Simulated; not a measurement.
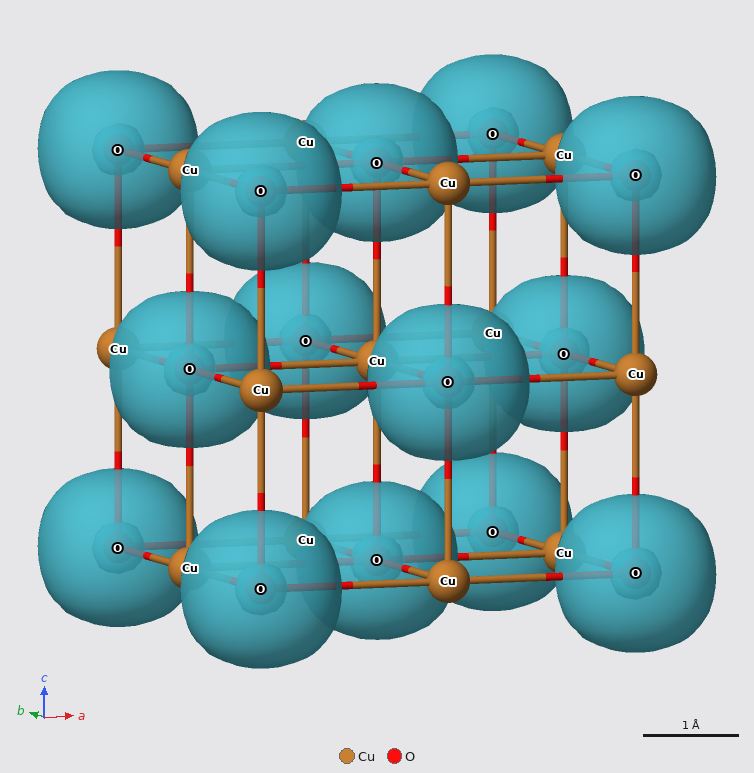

*CuO. Isosurface of the ELF at 0.6 (cyan), seen slightly off an axis. Only the valence region is drawn (cores and ρ < 0.01 e/Å³ removed). Sticks mark near contacts.*

Space group Fm-3m; a structure generated by program, which may or may not match a known phase; computed without spin polarisation.

All numbers below come from DFT PBE, scalar-relativistic, plane waves, PAW.

Core electrons are frozen (PAW), and the valence fields are smoothed inside the atomic spheres.

Input

```
crystal:
  lattice:
    - [-1.5346848797, 1.5346848797, 2.0434533379]
    - [1.5346848797, -1.5346848797, 2.0434533379]
    - [1.5346848797, 1.5346848797, -2.0434533379]
  atoms:
    - { symbol: Cu, position: [0.5, 0.5, 0.0] }
    - { symbol: O, position: [0.0, 0.0, 0.0] }
basis:
  ecutwfc: 420
kpoints:
  mp_grid: { grid: [26, 26, 26] }
hamiltonian:
  xc: pbe
scf:
  occupations: { method: gaussian, width: 0.1 }
output:
  forces: true
  stress: true
  eigenvalues: true
  write_density: true
  write_potential: true
  elf: true
  volumetric_format: npy
relax:
  adjacent_minimum: "off"
  f_tol: 0.01
  max_steps: 80
  cell: { stress_tol: 0.05 }
```

Launched as:

```sh
dft run input.yaml --threads 1 --pin off --max-ram 2560MiB --backend cpu --events-out ev --progress --plain --runs-dir out
```

Below, planes, directions and counts refer to the conventional cell (a = 4.25 Å, b = 4.25 Å, c = 4.24 Å, α = 90.00°, β = 90.00°, γ = 90.00°).

The fields are those of the run's last geometry, not of the input's.

### Identify the bonds, lone pairs and shells in this picture.

At this value the surface marks out four regions wrapped around O (the valence shell of each), counted in one cell of 8 atoms. Any copies at cell faces, edges or corners count once. Along the contacts the grid gives the following. Cu–O (2.12 Å): the ELF peaks at about 0.80 in the valence shell of O, 0.6 Å from its nucleus, and is about 0.15 at the midpoint: no shared electron pair shows on this line.

### Does the calculation make it a metal, or give it a gap?

It has no gap at the Fermi level in this calculation; for some compounds with open d or f shells that is a failure of the functional, or of the magnetic order tried, and not a property.

Cost: a run of the PBE cell relaxation behind this (2 atoms in its input) took 7 min of wall time on one thread of Intel Xeon Platinum 8259CL (Skylake/Cascade Lake), with a peak memory of 0.78 GiB. The host was shared with other jobs. The program was a development build.
